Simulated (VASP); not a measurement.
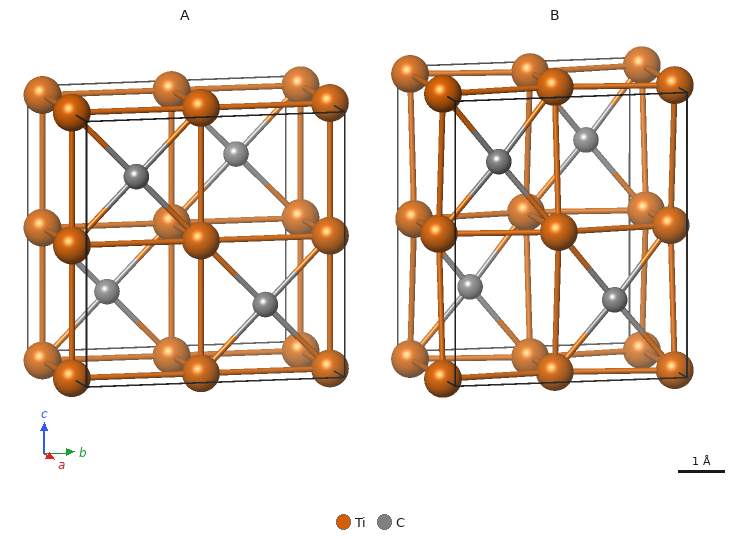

Two geometries of a crystal of Ti$_{2}$C (a generated structure, set up in F222), drawn at one scale. One is the start of a relaxation, the other its converged end. Style: ball-and-stick. Shown: the conventional cell (4 times the calculation's cell), slightly off an axis. Lengths and directions refer to the drawn axes.

All numbers below come from VASP, Kohn-Sham DFT of a periodic cell, PBE, VASP PAW PBE potentials, recommended. (plane-wave cutoff 520 eV; k-point mesh 6 × 6 × 6; occupations gaussian; smearing width 0.15 eV; no spin polarisation)

**Which of the two is the end point?**

Structure A is the relaxed one. The run lets cell and atoms move. The energy falls by 314 meV per atom in 9 geometry steps. Largest force component: 3.5 eV/Å at the start, 0.05 eV/Å at the end. The pressure goes from 9.15 to −0.22 GPa. The largest moves relative to the cell, 0.20 Å, are those of Ti atoms. C stays in place. Cell: a 5.227 → 5.343 Å (+2.2 %), b 5.266 → 5.863 Å (+11.3 %), c 6.355 → 5.919 Å (−6.9 %). Volume +6.0 %. Some distances before and after: Ti–Ti 2.235 → 2.676 Å, Ti–Ti 2.992 → 2.668 Å, Ti–Ti 2.660 → 2.931 Å, Ti–Ti 3.200 → 2.960 Å. Among the angles between lasting bonds that change: Ti–C–Ti 101.1° → 90.5°, Ti–C–Ti 169.5° → 179.9°, Ti–C–Ti 79.9° → 89.5°. The space group (tolerance 0.01 Å) goes from F222 (No. 22) to Fmmm (No. 69).

Timing: the PBE cell relaxation behind this (3 atoms in its input) needed 77 s (wall time) on one MPI rank of Intel Xeon 6975P-C (Granite Rapids). Command: `mpirun -np 1 vasp_std > vasp.out`. The host was shared with other jobs, which can slow a run.
